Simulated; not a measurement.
**Geometry relaxation, with input and output: HfB (part 2 of 2)**

The same run, continued: HfB (slab, 10 atoms in the cell); DFT PBE, scalar-relativistic, plane waves, PAW, no spin polarisation; cutoff 420 eV, 10×10×1 k-mesh, Gaussian smearing of 0.1 eV. It belongs to a series of runs on one base structure; here: (1 0 0) slab, atoms relaxed.

Geometry of the input (Å; fractional positions):
```
3.4180  0.0000  0.0000
0.0000  3.4180  0.0000
0.0000  0.0000  24.6676
Hf 0.0000  0.0000  0.3040
B  0.5000  0.5000  0.3040
Hf 0.5000  0.5000  0.4020
B  0.0000  0.0000  0.4020
Hf 0.0000  0.0000  0.5000
B  0.5000  0.5000  0.5000
Hf 0.5000  0.5000  0.5980
B  0.0000  0.0000  0.5980
Hf 0.0000  0.0000  0.6960
B  0.5000  0.5000  0.6960
```

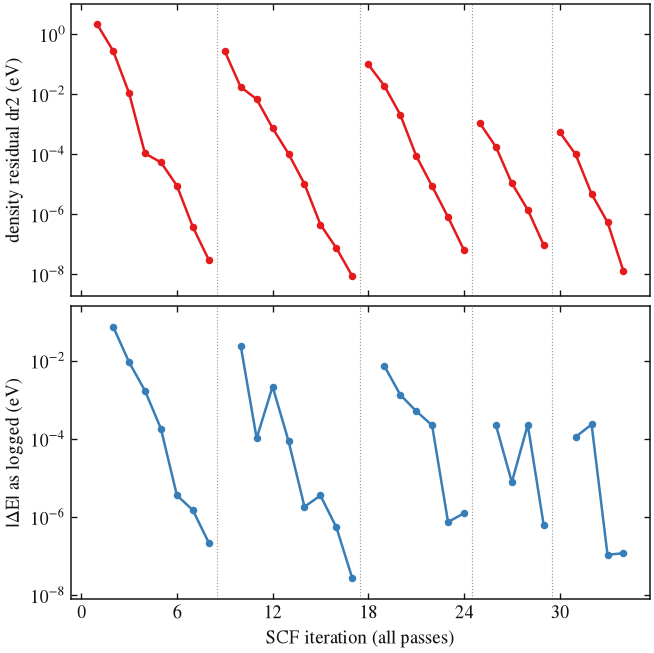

Convergence of the self-consistent field: density residual dr2 and size of the energy change against the SCF iteration. The dotted lines part the SCF passes of the relaxation: geometry steps, rejected trials and re-solves on a re-selected basis. The 5 passes take 5 to 9 iterations each, 34 in all.

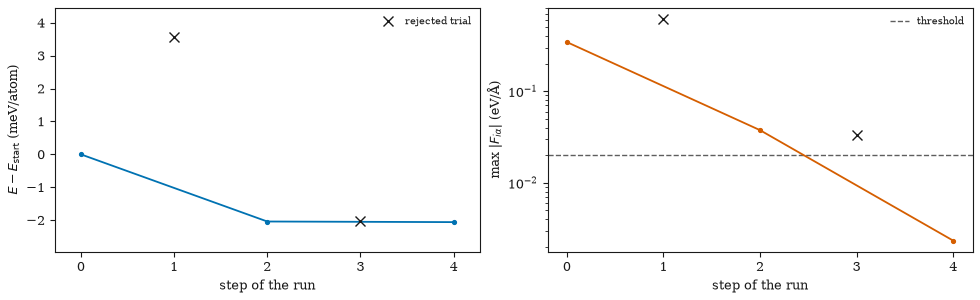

Progress of the relaxation, step by step (the first geometry is step 0 here and step 1 in the log).

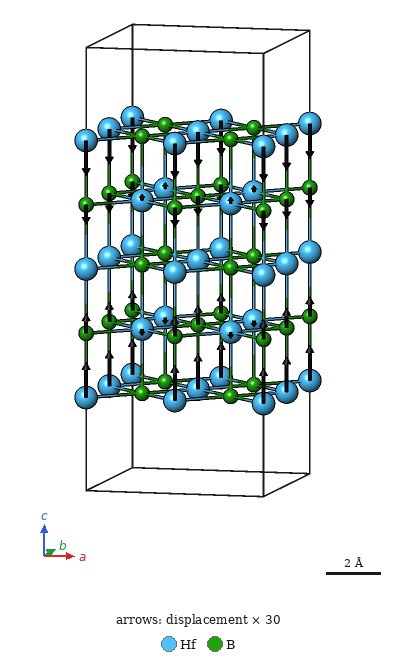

The starting structure with the displacements as black arrows, magnified 30 times (ball-and-stick view of the 2 × 2 repeat of the cell, with the vacuum cut short, seen slightly off an axis). After 4 geometry steps the energy has fallen by 2.1 meV per atom. Largest force component: 0.34 eV/Å at the start, 0.0023 eV/Å at the end. The line search rejected the trial steps at points 1, 3 (counted from 0) and went back. The largest moves, 0.045 Å, are those of Hf1 and Hf9. By element the largest moves are Hf 0.045 Å, B 0.026 Å. The cell doesn't change. Among the contacts that change: B4–Hf5 2.417 → 2.391 Å, B2–Hf3 2.417 → 2.401 Å, B6–Hf7 2.417 → 2.426 Å. (Atoms are counted from 1 in the order of the input.)

```
SCF converged after 5 iterations
Free energy (F): -79387.685129 eV
Harris-Foulkes:  -79387.685129 eV  (|F-HF|=1.10e-8)
Internal energy: -79387.657860 eV  (E = F + TS)
E sigma→0 (E₀):  -79387.671494 eV
Entropy (-TS):   -0.027269 eV (-2.727 meV/atom)
Fermi energy:    6.206756 eV
Dipole field:    D = -0.000000 V/Å  (p = -0.000000 e·Å, saw-weighted, corrected)
Work function:   Φ+ = 4.4096 eV   Φ− = 4.4096 eV
Levels:          The Fermi level and band energies are counted from a zero that moves with the ramp; work functions are not
--- Per-component energies (eV) ---
  E_band       = -1438.492094
  E_kinetic    = 2340.324709
  E_local      = -208314.879294  (includes V_loc(G=0)·N_el)
  E_nonlocal   = -6156.901139
  E_hartree    = 102552.559512
  E_xc         = -1654.968363
  E_vxc        = -1514.007478  (∫ρ·V_xc dr)
  E_paw        = -35030.487028  (= ΣΔE_a)
  E_vpaw       = 7101.850444  (= ΣTr[D̂ρ^β])
  E_aug_tail   = -0.000016  (compensation charges beyond the density's cutoff)
  E_efield     = 0.000000  (sawtooth field / dipole correction)
  E_vefield    = -0.000000  (∫n·V_field dr)
  E_ewald      = 66876.693759
  E_smearing   = -0.027269  (= −TS)
  E_closure    = 0.000000  (closes the sum)
  Σ components = -79387.685129   (vs F -79387.685129, Δ=0.00e0)
--- Forces (eV/Å), atoms counted from 1 ---
  atom   1  Hf    -0.00000000     0.00000000     0.00071955
  atom   2  B     -0.00000000     0.00000000    -0.00234244
  atom   3  Hf     0.00000000     0.00000000     0.00115643
  atom   4  B     -0.00000000     0.00000000     0.00136049
  atom   5  Hf    -0.00000000     0.00000000    -0.00000020
  atom   6  B      0.00000000     0.00000000     0.00000025
  atom   7  Hf     0.00000000     0.00000000    -0.00115665
  atom   8  B      0.00000000     0.00000000    -0.00136049
  atom   9  Hf    -0.00000000     0.00000000    -0.00071876
  atom  10  B      0.00000000     0.00000000     0.00234186
  max |Σ_I F_I| component: 3.99e-8 eV/Å
--- Band table (eV; the first three rows and the last of 21) ---
  k-point 0: bands = ["-54.9602", "-54.9602", "-54.3313", "-54.3304", "-54.2140", "-23.8403", "-23.8400", "-23.4602", "-23.4602", "-23.4602", "-23.4602", "-23.1477", "-23.0565", "-22.9688", "-22.9688", "-22.9448", "-22.9448", "-22.8480", "-22.8216", "-22.8216", "-4.9934", "-4.9934", "-4.9679", "-4.9679", "-4.9679", "-4.9679", "-4.9506", "-4.9506", "-4.9258", "-4.9258", "-4.8707", "-4.8707", "-4.8707", "-4.8707", "-4.3274", "-4.3261", "-4.3188", "-4.3183", "-4.3183", "-4.3174", "-4.3172", "-4.3172", "-4.3025", "-4.3010", "-4.2985", "-4.2985", "-4.2966", "-4.2966", "-4.2134", "-4.2112", "-4.2112", "-4.1972", "-4.1896", "-4.1798", "-4.1798", "-2.7175", "-2.0908", "-1.1903", "-0.4880", "-0.2200", "4.4130", "4.5854", "5.2469", "5.4642", "5.5866", "5.7555", "6.4309", "6.9150", "7.2205", "7.6299", "7.6299", "7.6303", "7.6303", "7.9041", "7.9041", "7.9297", "7.9423", "7.9423", "8.7529", "9.1370", "9.1370", "9.3152", "9.3152", "9.8722", "10.0127", "10.2071", "10.3709"]
  k-point 1: bands = ["-54.9595", "-54.9595", "-54.3305", "-54.3297", "-54.2134", "-23.8380", "-23.8378", "-23.4842", "-23.4839", "-23.4572", "-23.4572", "-23.1413", "-23.0623", "-22.9861", "-22.9725", "-22.9644", "-22.9423", "-22.8429", "-22.8399", "-22.8208", "-4.9926", "-4.9926", "-4.9699", "-4.9699", "-4.9676", "-4.9676", "-4.9497", "-4.9497", "-4.9262", "-4.9262", "-4.8724", "-4.8724", "-4.8685", "-4.8685", "-4.3264", "-4.3253", "-4.3198", "-4.3189", "-4.3179", "-4.3163", "-4.3157", "-4.3146", "-4.3029", "-4.3016", "-4.3008", "-4.2991", "-4.2982", "-4.2967", "-4.2126", "-4.2126", "-4.2086", "-4.1959", "-4.1901", "-4.1821", "-4.1797", "-2.5566", "-1.9350", "-1.0397", "-0.3421", "-0.0841", "4.3338", "4.5036", "5.1864", "5.2538", "5.5449", "5.5634", "6.1022", "6.6389", "6.8442", "7.2104", "7.2392", "7.3886", "7.4891", "7.5482", "7.9903", "8.0953", "8.1226", "8.1476", "8.1802", "8.7234", "8.8582", "9.2233", "9.2468", "9.7512", "10.4162", "10.4320", "10.5471"]
  k-point 2: bands = ["-54.9576", "-54.9576", "-54.3284", "-54.3278", "-54.2117", "-23.8323", "-23.8322", "-23.5450", "-23.5445", "-23.4493", "-23.4493", "-23.1320", "-23.0867", "-23.0298", "-23.0275", "-22.9527", "-22.9359", "-22.8796", "-22.8407", "-22.8189", "-4.9905", "-4.9905", "-4.9747", "-4.9747", "-4.9668", "-4.9668", "-4.9472", "-4.9472", "-4.9274", "-4.9274", "-4.8767", "-4.8767", "-4.8626", "-4.8626", "-4.3243", "-4.3241", "-4.3230", "-4.3229", "-4.3152", "-4.3130", "-4.3088", "-4.3078", "-4.3065", "-4.3052", "-4.3039", "-4.3032", "-4.2976", "-4.2967", "-4.2163", "-4.2107", "-4.2019", "-4.1927", "-4.1914", "-4.1877", "-4.1795", "-2.0921", "-1.4863", "-0.6076", "0.0748", "0.2971", "3.9552", "4.1208", "4.6335", "4.9761", "5.2708", "5.3433", "5.7034", "5.8305", "6.4165", "6.4475", "6.4899", "6.4970", "6.6586", "6.6800", "6.9871", "8.3520", "8.5333", "8.6411", "8.8060", "8.9130", "9.1188", "9.4697", "9.6043", "9.7376", "10.6906", "10.8169", "10.8742"]
  k-point 20: bands = ["-54.9452", "-54.9452", "-54.3151", "-54.3151", "-54.1995", "-23.7855", "-23.7855", "-23.6594", "-23.6594", "-23.6592", "-23.6592", "-23.1889", "-23.1889", "-23.1405", "-23.1405", "-23.0256", "-23.0244", "-22.9980", "-22.9980", "-22.8981", "-4.9812", "-4.9812", "-4.9812", "-4.9812", "-4.9784", "-4.9783", "-4.9391", "-4.9391", "-4.9313", "-4.9313", "-4.8607", "-4.8607", "-4.8607", "-4.8607", "-4.3186", "-4.3186", "-4.3181", "-4.3181", "-4.3179", "-4.3161", "-4.3054", "-4.3054", "-4.3038", "-4.3015", "-4.2982", "-4.2982", "-4.2979", "-4.2979", "-4.2070", "-4.2059", "-4.2059", "-4.1945", "-4.1895", "-4.1895", "-4.1834", "-0.0314", "-0.0196", "0.3825", "0.3998", "0.6958", "4.7993", "4.7993", "4.8621", "4.8621", "4.8941", "4.8941", "5.1378", "5.1378", "5.3560", "5.7187", "6.6820", "6.6820", "6.7583", "6.7583", "6.7698", "7.2914", "8.2785", "8.8618", "8.8618", "10.3730", "10.3730", "10.4591", "11.2681", "11.7556", "11.7556", "12.1911", "12.5349"]
--- Relaxed structure (5 steps of the walk, 3 accepted, 0 SCFs on fresh bases) ---
  F+E_penalty+E_count = -79387.68512859 eV   max|allowed force component| = 2.342e-3 eV/Å
  atoms:
    - { symbol: Hf, position: [1.7883417580651255e-37, 0.0, 0.3058691257422386] }
    - { symbol: B, position: [0.5, 0.5, 0.30434004810905413] }
    - { symbol: Hf, position: [0.5, 0.5, 0.40165554396004916] }
    - { symbol: B, position: [6.878237531019714e-38, 0.0, 0.4030561494866624] }
    - { symbol: Hf, position: [4.126942518611828e-38, 0.0, 0.5000000003143775] }
    - { symbol: B, position: [0.5, 0.5, 0.49999999909362336] }
    - { symbol: Hf, position: [0.5, 0.5, 0.5983444565220171] }
    - { symbol: B, position: [-4.126942518611828e-38, 0.0, 0.5969438501490844] }
    - { symbol: Hf, position: [-2.613730261787491e-37, 0.0, 0.6941308717655997] }
    - { symbol: B, position: [0.5, 0.5, 0.6956599548572938] }
```

### Trajectory as extended XYZ (Å, eV, eV/Å), 5 frames, from step=1 to step=5
```
10
Lattice="3.4180 0.0000 0.0000 0.0000 3.4180 0.0000 0.0000 0.0000 24.6676" Properties=species:S:1:pos:R:3:forces:R:3 step=1 energy=-79387.66453
Hf    0.0000    0.0000    7.5000    0.0000   0.0000   0.3439
B     1.7090    1.7090    7.5000    0.0000   0.0000  -0.0596
Hf    1.7090    1.7090    9.9169    0.0000   0.0000  -0.3066
B     0.0000    0.0000    9.9169    0.0000   0.0000   0.1030
Hf    0.0000    0.0000   12.3338    0.0000   0.0000   0.0000
B     1.7090    1.7090   12.3338    0.0000   0.0000   0.0000
Hf    1.7090    1.7090   14.7507    0.0000   0.0000   0.3066
B     0.0000    0.0000   14.7507    0.0000   0.0000  -0.1030
Hf    0.0000    0.0000   17.1676    0.0000   0.0000  -0.3439
B     1.7090    1.7090   17.1676    0.0000   0.0000   0.0596
10
Lattice="3.4180 0.0000 0.0000 0.0000 3.4180 0.0000 0.0000 0.0000 24.6676" Properties=species:S:1:pos:R:3:forces:R:3 step=2 energy=-79387.62888 accepted=F
Hf    0.0000    0.0000    7.6105    0.0000   0.0000  -0.6205
B     1.7090    1.7090    7.4953    0.0000   0.0000   0.1507
Hf    1.7090    1.7090    9.8849    0.0000   0.0000   0.5064
B     0.0000    0.0000    9.9701    0.0000   0.0000  -0.0647
Hf    0.0000    0.0000   12.3338    0.0000   0.0000   0.0000
B     1.7090    1.7090   12.3338    0.0000   0.0000   0.0000
Hf    1.7090    1.7090   14.7827    0.0000   0.0000  -0.5064
B     0.0000    0.0000   14.6975    0.0000   0.0000   0.0647
Hf    0.0000    0.0000   17.0571    0.0000   0.0000   0.6205
B     1.7090    1.7090   17.1723    0.0000   0.0000  -0.1507
10
Lattice="3.4180 0.0000 0.0000 0.0000 3.4180 0.0000 0.0000 0.0000 24.6676" Properties=species:S:1:pos:R:3:forces:R:3 step=3 energy=-79387.68494
Hf    0.0000    0.0000    7.5482    0.0000   0.0000  -0.0376
B     1.7090    1.7090    7.5047    0.0000   0.0000   0.0264
Hf    1.7090    1.7090    9.9083    0.0000   0.0000  -0.0066
B     0.0000    0.0000    9.9423    0.0000   0.0000   0.0150
Hf    0.0000    0.0000   12.3338    0.0000   0.0000   0.0000
B     1.7090    1.7090   12.3338    0.0000   0.0000   0.0000
Hf    1.7090    1.7090   14.7593    0.0000   0.0000   0.0066
B     0.0000    0.0000   14.7253    0.0000   0.0000  -0.0150
Hf    0.0000    0.0000   17.1194    0.0000   0.0000   0.0376
B     1.7090    1.7090   17.1629    0.0000   0.0000  -0.0264
10
Lattice="3.4180 0.0000 0.0000 0.0000 3.4180 0.0000 0.0000 0.0000 24.6676" Properties=species:S:1:pos:R:3:forces:R:3 step=4 energy=-79387.68490 accepted=F
Hf    0.0000    0.0000    7.5451    0.0000   0.0000   0.0208
B     1.7090    1.7090    7.5115    0.0000   0.0000  -0.0331
Hf    1.7090    1.7090    9.9073    0.0000   0.0000   0.0299
B     0.0000    0.0000    9.9450    0.0000   0.0000  -0.0248
Hf    0.0000    0.0000   12.3338    0.0000   0.0000   0.0000
B     1.7090    1.7090   12.3338    0.0000   0.0000   0.0000
Hf    1.7090    1.7090   14.7603    0.0000   0.0000  -0.0299
B     0.0000    0.0000   14.7226    0.0000   0.0000   0.0248
Hf    0.0000    0.0000   17.1225    0.0000   0.0000  -0.0208
B     1.7090    1.7090   17.1561    0.0000   0.0000   0.0331
10
Lattice="3.4180 0.0000 0.0000 0.0000 3.4180 0.0000 0.0000 0.0000 24.6676" Properties=species:S:1:pos:R:3:forces:R:3 step=5 energy=-79387.68513
Hf    0.0000    0.0000    7.5451    0.0000   0.0000   0.0007
B     1.7090    1.7090    7.5073    0.0000   0.0000  -0.0023
Hf    1.7090    1.7090    9.9079    0.0000   0.0000   0.0012
B     0.0000    0.0000    9.9424    0.0000   0.0000   0.0014
Hf    0.0000    0.0000   12.3338    0.0000   0.0000   0.0000
B     1.7090    1.7090   12.3338    0.0000   0.0000   0.0000
Hf    1.7090    1.7090   14.7597    0.0000   0.0000  -0.0012
B     0.0000    0.0000   14.7252    0.0000   0.0000  -0.0014
Hf    0.0000    0.0000   17.1225    0.0000   0.0000  -0.0007
B     1.7090    1.7090   17.1603    0.0000   0.0000   0.0023
```

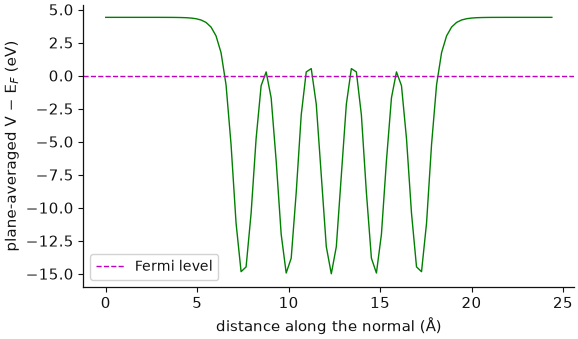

Plane average of the electrostatic potential energy of an electron across the cell, from the Fermi level. The vacuum level lies 4.41 eV above the Fermi level.

### Key numbers

| quantity | value |
| --- | --- |
| outcome | converged |
| electrons treated | 145 |
| free energy | −79387.6851 eV |
| work function, top face | 4.41 eV |
| work function, bottom face | 4.41 eV |
| Fermi energy | 6.207 eV |
| gap on the k-point mesh | none (metallic) |
| final volume | 288.19 Å³ |
| work function (upper face) | 4.41 eV |
| largest force (length of the vector) at the end | 0.002 eV/Å |
| wall time | 2.7 min (CPU time 5.4 min) |
| peak memory | 0.8 GiB |

### Notes

Spin–orbit coupling is left out, which matters for Hf.

Hardware used: 2 threads of Arm Neoverse V1. The host was shared, and the program was a development build.
